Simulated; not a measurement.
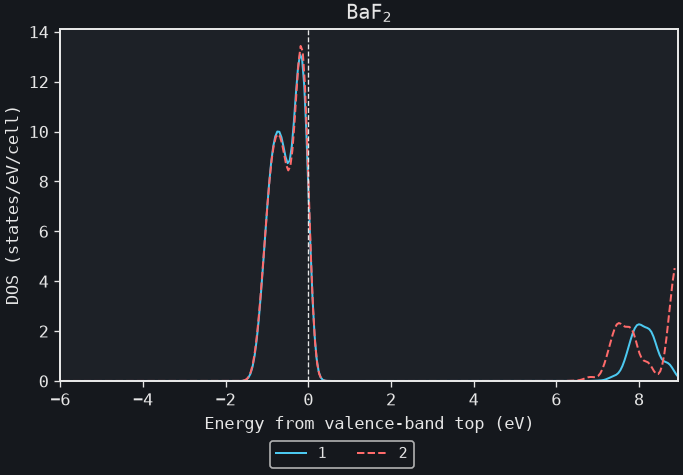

Total densities of states of BaF2, space group Fm-3m, 3 atoms in the cell, fluorite type, hydrostatic strain +3.0%, by two methods on the same cell. The curves are built from the levels of the k mesh with Gaussians 0.3 eV wide, which also blur the band edges. Each is counted from its own valence-band top.

Q: Which curve is which? The methods: r2SCAN+SOC, PBE.

A: 1 is r2SCAN+SOC; 2 is PBE. r2SCAN+SOC gives a gap of 7.03 eV and PBE gives a gap of 6.45 eV.

Settings. r2SCAN+SOC: DFT, r2SCAN with spin-orbit coupling, plane waves, PAW, 8×8×8 k mesh, 500 eV cutoff. PBE: DFT, PBE, plane waves, PAW, no spin polarisation, 8×8×8 k mesh, 420 eV cutoff, Fermi-Dirac smearing of 0.02 eV.

Cost: of two timed runs behind this, the shorter took 1.1 s of wall time and the longer 8.6 s, on 2 threads of AMD EPYC 7R13 (Zen 3), plus one NVIDIA H100 GPU for one of the runs. Shared hosts; development build.
